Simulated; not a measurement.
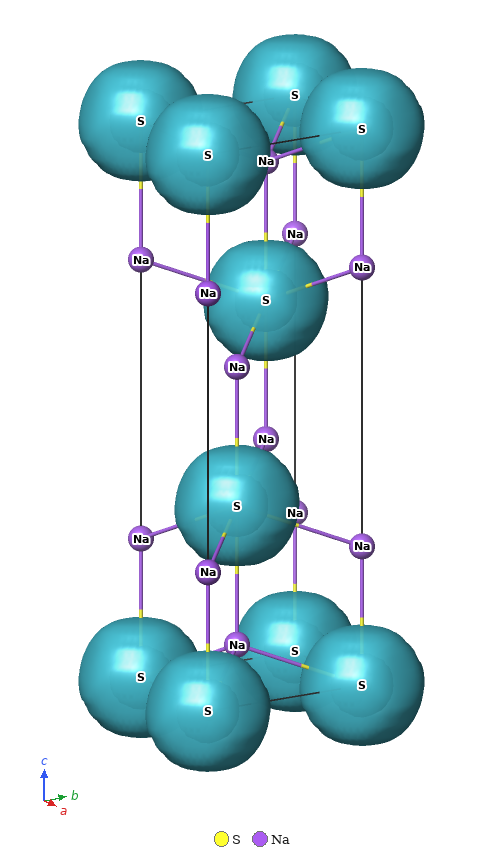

*Na2S. Isosurface of the ELF at 0.8 (cyan), seen slightly off an axis. Only the valence region is drawn (cores and ρ < 0.01 e/Å³ removed). Sticks mark near contacts.*

Space group R-3m; started from the antifluorite prototype, which need not be the ambient phase; changed on purpose from its base cell (shear 111 strain +1.5%).

These are results of an electronic-structure code, DFT, HSE06, plane waves, PAW, not measurements.

Core electrons are frozen (PAW), and the valence fields are smoothed inside the atomic spheres.

```
S Na
1.0
     3.25543    0.00000   -3.25543
    -3.25543    3.25543    0.00000
     6.60853    6.60853    6.60853
S Na
3 6
Direct
  0.00000 0.00000 0.00000
  0.66667 0.33333 0.33333
  0.33333 0.66667 0.66667
  0.00000 0.00000 0.24948
  0.66667 0.33333 0.58281
  0.33333 0.66667 0.91615
  0.66667 0.33333 0.08385
  0.33333 0.66667 0.41719
  0.00000 0.00000 0.75052
```

Question: Where are the electrons localised?

Answer: The surface consists of three regions wrapped around S (the valence shell of each), counted in one cell of 9 atoms. Regions shared between cells count once. Profiles from the grid: Na–S (2.83 Å): the ELF peaks at about 0.85 in the valence shell of S, 0.9 Å from its nucleus, and falls to about 0 next to Na (an ionic contact with no shared pair).

The HSE06 single point behind this (3 atoms in its input) took 35 s on 4 threads of Arm Neoverse V1, with a peak memory of 1.7 GiB. Launch command: `dft run input.yaml --threads 4 --pin off --max-ram 4608MiB --backend cpu --events-out ev --progress --plain --runs-dir out`. The host was shared, so the time is rough. The program was a development build.
